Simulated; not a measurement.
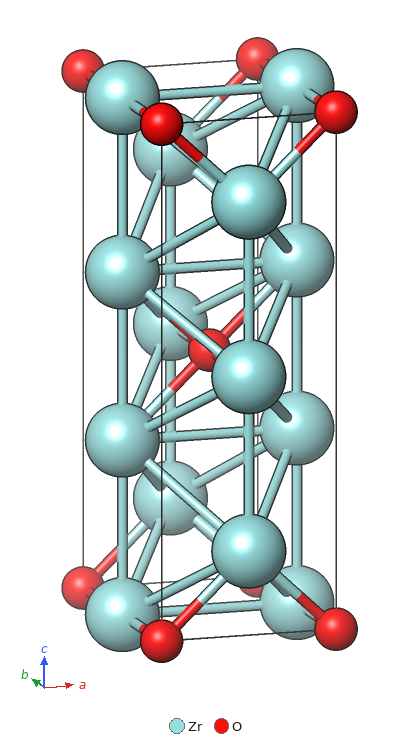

Ball-and-stick representation of a periodic structure, projected slightly off an axis. The edges of the conventional unit cell are marked. Cell: a = 3.29 Å, b = 4.63 Å, c = 9.50 Å, α = 90.00°, β = 90.00°, γ = 90.00°.

Starting structure: a structure type filled with these elements by a generator (whether the compound takes this form wasn't checked). Earlier steps of the study may have refined or changed the cell and positions. A calculation with the program used it as input.

Q: Characterise what is shown.

A: The solid is Zr3O. The symmetry is that of Immm (No. 71), on a body-centred orthorhombic lattice. The cell has 8 atoms, namely 6 Zr, 2 O. Taking every contact within bonding distance, one finds Zr 14 and O 6.

The calculation used DFT PBE, scalar-relativistic, plane waves, PAW, with wavefunction cutoff 420 eV, k-points about 0.13 Å⁻¹ apart, Gaussian smearing of 0.1 eV, no spin polarisation.

Q: What is the band gap, if any?

A: No gap: in this calculation bands cross the Fermi level.

Q: How charged are the atoms, by the Bader scheme?

A: Zr +0.41 to +0.55 e; O -1.50 e.

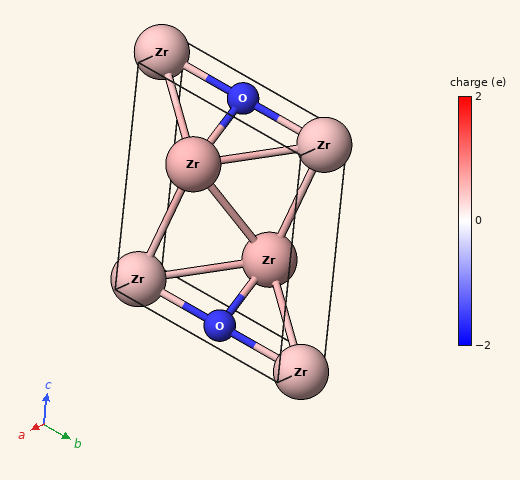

The atoms coloured by those charges. The run's cell of 4 atoms is drawn in a reduced setting, so axes and origin can differ from the first picture.

Q: Does this geometry sit at a stationary point of the energy?

A: Yes. All forces vanish to within 0.01 eV/Å. The pressure is 0.0 GPa, close to zero.

Cost: the PBE single point behind this (4 atoms in its input) took 4.2 min on one thread of Arm Neoverse V2, with a peak memory of 2.2 GiB. Command: `dft run input.yaml --threads 1 --pin off --max-ram 3072MiB --backend cpu --events-out ev --progress --plain --runs-dir out`. The host was shared, so the time is rough. The program was a development build.
